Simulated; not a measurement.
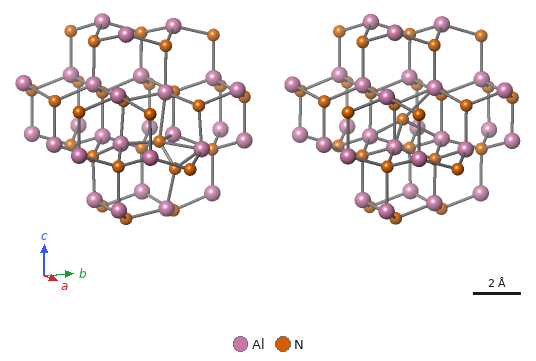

Two geometries of a defect cell of composition Al₄₈N₄₉, drawn at one scale. One is the start of a relaxation, the other its converged end. A ball-and-stick model of the atoms within 5.0 Å of the atom that moves most (axes of the cell of the calculation (origin shifted)), seen slightly off an axis.

Theory: DFT, PBEsol, PAW, plane waves. Set-up: plane-wave cutoff 420 eV; k-point mesh 1 × 1 × 1; mesh shifted by (0.25, 0.25, 0.25); collinear spin; atoms relaxed in a fixed cell; force threshold 0.03 eV/Å; at most 80 steps.

**Which of the two is the end point?**

The left one is the relaxed one. After 21 geometry steps the energy has fallen by 5.452 eV per cell of the calculation. The largest force component goes from 2.5 to 0.03 eV/Å. The largest move is that of an N atom, 1.67 Å along [2 1 −1]. By element the largest moves are N 1.67 Å, Al 0.28 Å. The cell stays as it was. Among the contacts that change: Al–N 3.721 → 2.342 Å, Al–N 2.027 → 3.277 Å, N–N 2.381 → 1.375 Å, Al–N 1.956 → 2.623 Å. New near contacts form: Al–N (3.72 → 2.34 Å), N–N (2.38 → 1.38 Å). Near contacts open: Al–N (1.88 → 2.49 Å), Al–N (1.96 → 2.62 Å), Al–N (2.03 → 3.28 Å). Bond angles that change, for instance: N–Al–N 169.8° → 115.8°, N–Al–N 168.3° → 119.0°, N–Al–N 131.1° → 172.3°. The program noted that the starting moments weren't kept.

Time and hardware: the PBEsol relaxation behind this (97 atoms in its input) took 22 s on one NVIDIA GB200 GPU, with 8 threads of Arm Neoverse V2. Command: `dft run in.yaml --threads 8 --pin off --max-ram 118750MiB --runs-dir r --events-out ev --progress --plain --backend cuda --devices 0, --max-vram 170GiB`. The host was shared with other jobs. The program was a development build.
